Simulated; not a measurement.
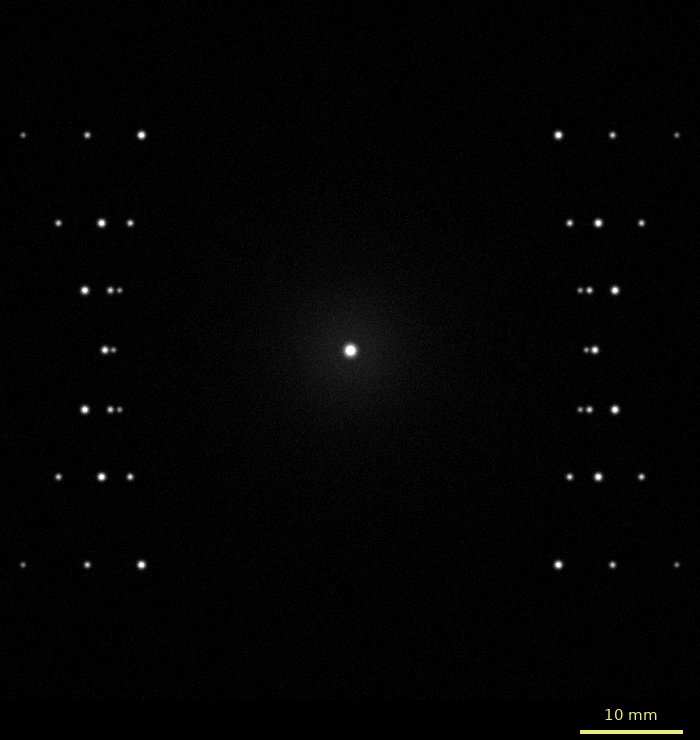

Simulated X-ray rotation photograph: Co Kα radiation (λ = 1.7902 Å), cylindrical film of radius 30.0 mm unrolled, rotation axis vertical and normal to the beam, kinematic intensities without Lorentz or polarisation factors, the film spanning ±63° about the beam; spots down to d = 1.62 Å.

What lattice repeat along the rotation axis do the layer lines give?

The first layer line lies 5.9 mm from the equator, so tan ν = 0.196, sin ν = 0.192 and the period is λ/sin ν = 9.31 Å. Further lines follow at 12.5, 21.2 mm.

The crystal is Rh, space group P6_3/mmc (No. 194), a = 2.730 Å, c = 8.901 Å (hexagonal axes). Structure: the end point of a relaxation with DFT, RPBE, plane waves (420 eV) with PAW, scalar-relativistic; the starting structure was generated, so it need not be a known form of this composition.

About which axis was it rotated?

About [101] (or an equivalent direction), whose length in the conventional cell is 9.310 Å.

Run time: the RPBE relaxation behind this (4 atoms in its input) needed 15 s of wall time on 2 threads of Arm Neoverse V2. The host was shared with other jobs. The program was a development build.
